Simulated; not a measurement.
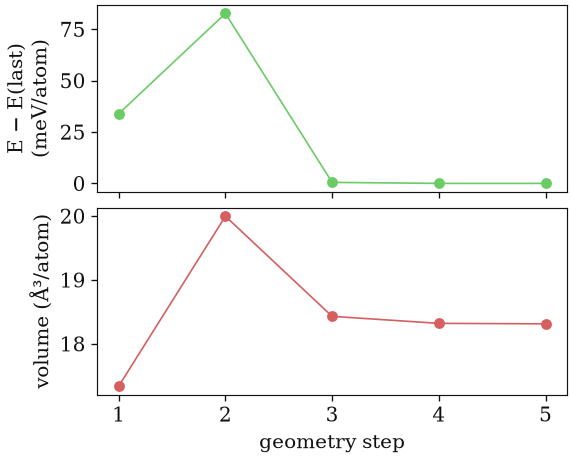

History of a geometry optimisation. Ta (Im-3m, 1 atom in the cell); DFT, PBE, PAW with the program's default frozen-core files, scalar-relativistic; cutoff 420 eV, 16×16×16 k-mesh, Fermi–Dirac smearing of 0.08 eV. Atoms and cell relax. A closing SCF on a freshly chosen basis isn't drawn.

The optimisation met its thresholds at geometry 5, counting the start as the first. The energy fell by about 34 meV/atom from the first step to the last. Step 2 went uphill and was rejected by the line search. All forces vanish by symmetry, so only the cell moves. The volume grows from 17.3 to 18.3 Å³ per atom (+6 %), overshooting to 20.0 at step 2.

Run time: the run behind this took 4 s of wall time on one thread of AMD EPYC 9R14 (Zen 4), with a peak memory of 0.37 GiB. The host was shared, and the program was a development build.
